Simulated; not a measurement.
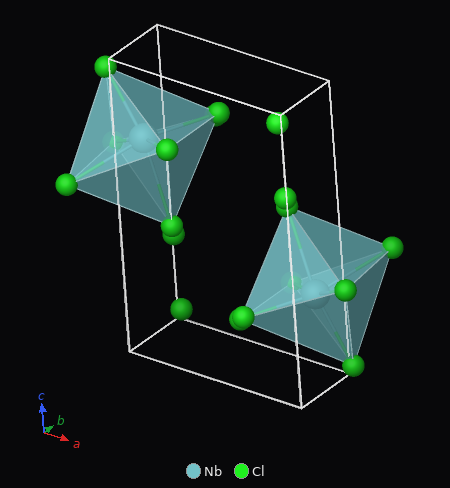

The image is a polyhedral drawing of a crystal, viewed slightly off an axis. The box is the conventional unit cell; atoms on or close to its faces, edges and corners are drawn wherever they repeat. A few atoms beyond the faces are included. Cell: a = 6.16 Å, b = 6.71 Å, c = 9.14 Å, α = 108.84°, β = 90.89°, γ = 116.16°.

Note that this is a generated cell, made by putting these elements into a known structure type (the compound may or may not exist in this form), and that it hasn't been relaxed. A calculation with the program used it as input.

What is this?

Answer. The material is NbCl5. The symmetry is that of P-1 (No. 2), on a primitive triclinic lattice. In the cell are 2 Nb, 10 Cl, which makes 2 formula units. The polyhedra are NbCl6 octahedra; they share edges. Nb sits among six Cl in a distorted octahedral arrangement at about 2.3 to 2.6 Å. Neighbours within bonding distance: Cl 1 to 2 (mean 1.2).

Results below were computed with DFT, PAW plane waves, r2SCAN; the settings were a basis cut at 500 eV, k-mesh 4×3×2, Fermi-Dirac smearing of 0.032 eV, no spin polarisation.

Classify it as metallic or gapped, with the value.

Answer. A semiconductor at this level, with a gap of 2.50 eV on the k-mesh.

What are the atomic charges by Bader's partition?

Answer. Nb +2.42 e; Cl -0.58 to -0.44 e.

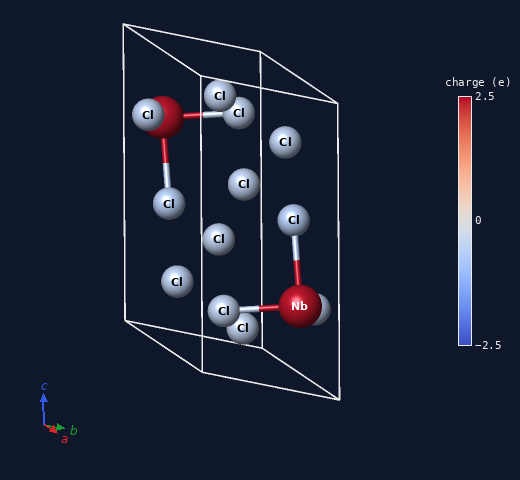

The atoms coloured by those charges. The run's cell of 12 atoms is drawn.

Is this the optimised geometry for these settings?

Answer. No. The largest force is 0.55 eV/Å, on Cl. The pressure is -1.1 GPa, so the cell would contract.

Cost: the run behind this (12 atoms in its input) took 2.8 min on one thread (processor not recorded). The program was a development build.
